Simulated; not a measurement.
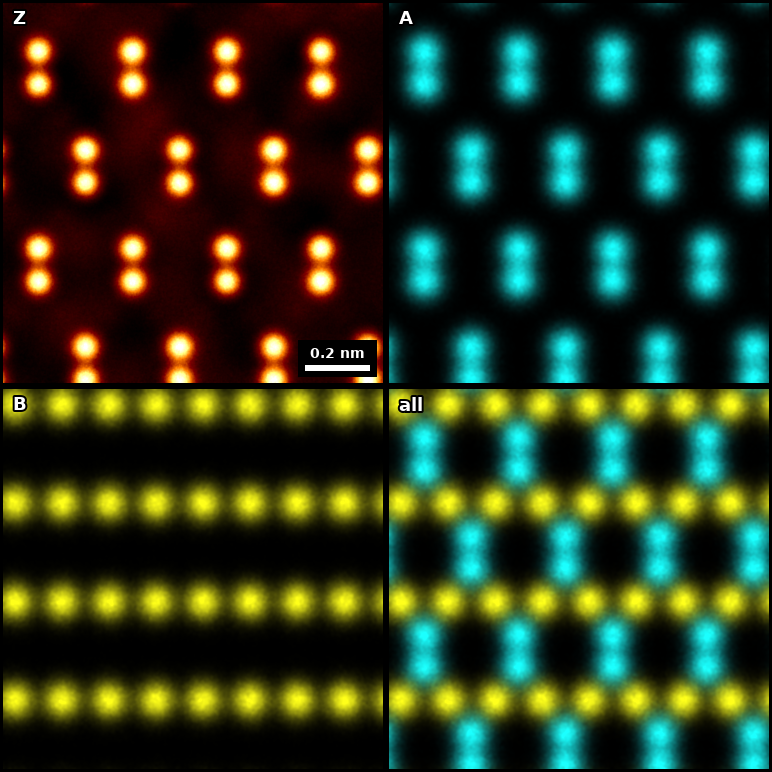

ZrB (P6_3/mmc, No. 194) along [101]. Panel Z: Simulated incoherent Z contrast: every atom adds Z^1.8 spread by a probe of 0.66 Å full width; channelling and multiple scattering are left out. Shot noise and the speckle of an amorphous layer were added. The other panels are simulated element maps (the number of atoms of one element along the beam, blurred by 0.9 Å, with counting noise; each on its own scale, no channelling); the last overlays them. Model: the geometry relaxed with DFT r2SCAN, scalar-relativistic, plane waves, PAW; the starting structure was generated, so it need not be a known form of this composition.

```
Zr B
1.0
     3.59406    0.00000    0.00000
    -1.79703    3.11255    0.00000
     0.00000    0.00000    5.28790
Zr B
2 2
Direct
  0.33333 0.66667 0.75000
  0.66667 0.33333 0.25000
  0.00000 0.00000 0.00000
  0.00000 0.00000 0.50000
```

Question: Which element does each lettered map show?

Answer: A: Zr, B: B. The projected cell (2.97 × 3.45 Å, 116°) holds 4 columns: 2 of Zr and 2 of B. No column is shared by two of the mapped elements.

Timing: the r2SCAN cell relaxation behind this (4 atoms in its input) needed 59 s on one thread of Intel Xeon Platinum 8488C (Sapphire Rapids), with a peak memory of 0.61 GiB. Launch command: `dft run input.yaml --threads 1 --pin off --max-ram 2560MiB --backend cpu --events-out ev --progress --plain --runs-dir out`. The host was shared, and the program was a development build.
